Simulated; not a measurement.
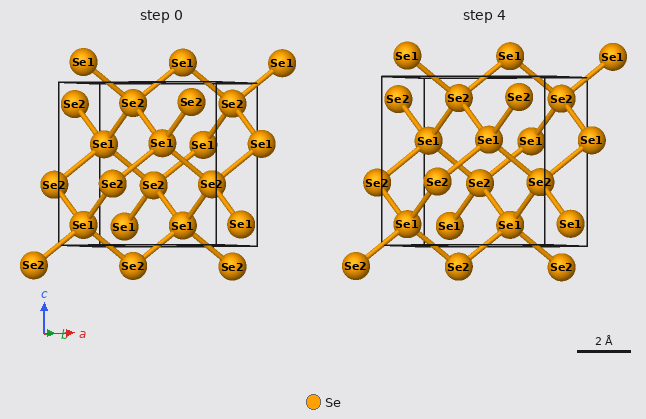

The structure of crystalline Se (a generated structure, set up in Fd-3m) before (left) and after (right) a relaxation, at one scale.

The picture is a ball-and-stick view of the conventional cell (4 times the calculation's cell), seen from a free direction. Lengths and directions refer to the drawn axes.

Phase: diamond.

These are results of DFT, revPBE, plane waves (420 eV) with PAW, scalar-relativistic, not measurements.

Input file:
```yaml
crystal:
  lattice:
    - [0.0, 3.0878327507, 3.0878327507]
    - [3.0878327507, 0.0, 3.0878327507]
    - [3.0878327507, 3.0878327507, 0.0]
  atoms:
    - { symbol: Se, position: [0.125, 0.125, 0.125] }
    - { symbol: Se, position: [0.875, 0.875, 0.875] }
hamiltonian:
  xc: revpbe
  pseudopotentials:
    kind: paw
    paw:
      Se: "pseudopotentials/Se.paw"
basis:
  ecutwfc: 420
  fft_grid_basis: typed
kpoints:
  mp_grid: { grid: [9, 9, 9], shift: [0, 0, 0] }
magnetization:
  spin_polarized: false
scf:
  occupations: { method: fermi_dirac, width: 0.1 }
relax:
  max_steps: 60
  f_tol: 0.01
  cell: {}
```

> What changed between the two?

No atom moves by more than 0.005 Å relative to the cell. The volume changes by +10.9 %, with a = b = c 6.176 → 6.393 Å (+3.5 %). Near-neighbour distances that change, for instance: Se1–Se2 2.674 → 2.768 Å. The space group stays Fd-3m (No. 227). The energy falls by 41.7 meV per atom in 3 accepted moves (4 points after the start). All forces vanish by symmetry, so only the cell relaxes. The pressure goes from 4.55 to −0.01 GPa. At 1 point the geometry stayed and the basis and grid were re-selected for the new cell (energy shift of 0.1 meV per atom at most each time).

Cost: the revPBE relaxation behind this (2 atoms in its input) took 9.2 s of wall time on 2 threads (processor not recorded). The program was a development build.
